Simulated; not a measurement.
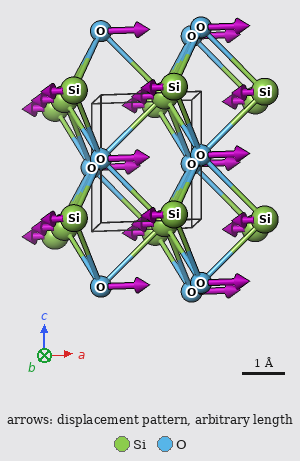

One vibrational mode of crystalline SiO (a generated structure) at the zone centre. The purple arrows are the displacements of the atoms (eigenvector over the root of the mass), of arbitrary overall length and sign. The picture is a ball-and-stick view of the cell of the calculation, seen from a free direction.

Theory: DFT PBEsol, scalar-relativistic, plane waves, PAW.

The input:
```yaml
crystal:
  lattice:
    - [2.6680129068, 0.0, 0.0]
    - [-1.3340064534, 2.3105669549, 0.0]
    - [0.0, 0.0, 3.0920349499]
  atoms:
    - { symbol: Si, position: [0.6666666667, 0.3333333333, 0.0] }
    - { symbol: O, position: [0.0, 0.0, 0.5] }
basis:
  ecutwfc: 420
kpoints:
  mp_grid: { grid: [18, 18, 16] }
hamiltonian:
  xc: pbesol
scf:
  occupations: { method: fermi_dirac, width: 0.15 }
output:
  eigenvalues: true
phonons:
  method: dfpt
  eigenvectors: true
  qmesh: [6, 6, 4]
  temperatures: { t_max: 1000, t_step: 100 }
  qpath:
    path:
      - [[0.0, 0.0, 0.0], [0.5, 0.0, 0.0], [0.33333333, 0.33333333, 0.0], [0.0, 0.0, 0.0], [0.0, 0.0, 0.5], [0.5, 0.0, 0.5], [0.33333333, 0.33333333, 0.5], [0.0, 0.0, 0.5]]
      - [[0.5, 0.0, 0.5], [0.5, 0.0, 0.0]]
      - [[0.33333333, 0.33333333, 0.5], [0.33333333, 0.33333333, 0.0]]
    npoints: 8
```

Command:
```bash
dft run input.yaml --threads 2 --pin off --max-ram 7168MiB --backend cpu --events-out ev --progress --plain --runs-dir out
```

The frequencies depend somewhat on the k-mesh and the smearing.

Q: Give the symmetry, activity and frequency of this mode.

A: This is the E′ mode (doubly degenerate; one member of the set is drawn) at 8.79i THz, the highest optical level, infrared- and Raman-active by symmetry. The O sublattice moves against the Si sublattice, along a; the kinetic energy is shared as O 64 %, Si 36 %. In this calculation the crystal has no gap, so free carriers would screen its infrared response. The frequency is imaginary, so the structure is unstable against this distortion. Freezing in the drawn pattern lowers the space group from P-6m2 to Pm (No. 6).

Timing: the PBEsol phonon run behind this took 10 min of wall time on 2 threads of Intel Xeon 6975P-C (Granite Rapids), with a peak memory of 2.4 GiB. The host was shared with other jobs. The program was a development build.
